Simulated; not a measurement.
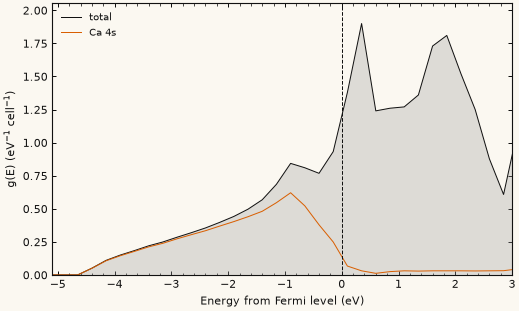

Density of states. Energies are counted from the Fermi level. The partial curves are projected on Löwdin-orthogonalised atomic shells; they sum to less than the total at higher energies, where shells without a projector contribute.

System: Ca, space group Im-3m, 1 atom in the cell, a structure borrowed from another compound.

Space group Im-3m (No. 229). a = 4.199 Å, b = 4.199 Å, c = 4.199 Å, α = 90.00°, β = 90.00°, γ = 90.00°
```json
{"atom": "Ca", "site": "2a", "symmetry": "m-3m", "x": "0.0000", "y": "0.0000", "z": "0.0000"}
```

Level of theory: DFT with r2SCAN, PAW plane waves, no spin polarisation, 11×11×11 k mesh, 500 eV cutoff.

Metal or insulator, and how many states lie at the Fermi level?

It is a metal. The density of states at the Fermi level isn't well fixed here: it changes fast, and within 0.3 eV it runs from 0.83 to 1.8 per eV and cell.

The structure was built from a prototype or by substitution, so it need not be a known phase.

Run time: the run behind this took 11 s on one thread (processor not recorded). The program was a development build.
